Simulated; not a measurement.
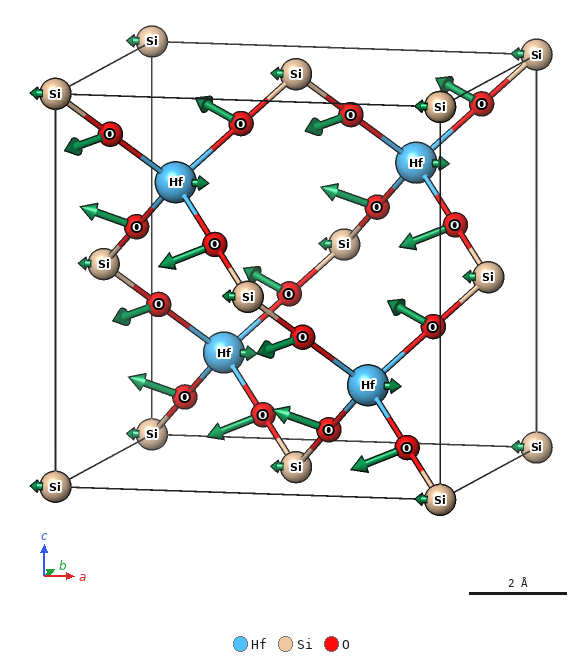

One vibrational mode of solid HfSiO4 (a generated structure) at the zone centre. The green arrows give the relative displacements of the atoms. Style: ball-and-stick. Shown: the conventional cell (4 times the calculation's cell), slightly off an axis. Lengths and directions refer to the drawn axes.

Level of theory: DFT PBE, scalar-relativistic, plane waves, PAW. Set-up: plane-wave cutoff 420 eV; k-point mesh 6 × 6 × 6; occupations fixed; no spin polarisation.

Frequencies are those without the non-analytic (LO–TO) term.

> What mode is this, and where does it lie in the spectrum?

This is the T₂ mode (triply degenerate; one member of the set is drawn) at 8.85 THz, optical level 2 of 6, counted from below, infrared- and Raman-active by symmetry. It mainly bends the Hf–O, O–Si bonds; the kinetic energy is shared as O 72 %, Hf 25 %, Si 3 %.

Cost: the PBE phonon run behind this took 26 min on one thread of Intel Xeon at 2.5 GHz (Skylake/Cascade Lake), with a peak memory of 2 GiB. The host was shared, and the program was a development build.
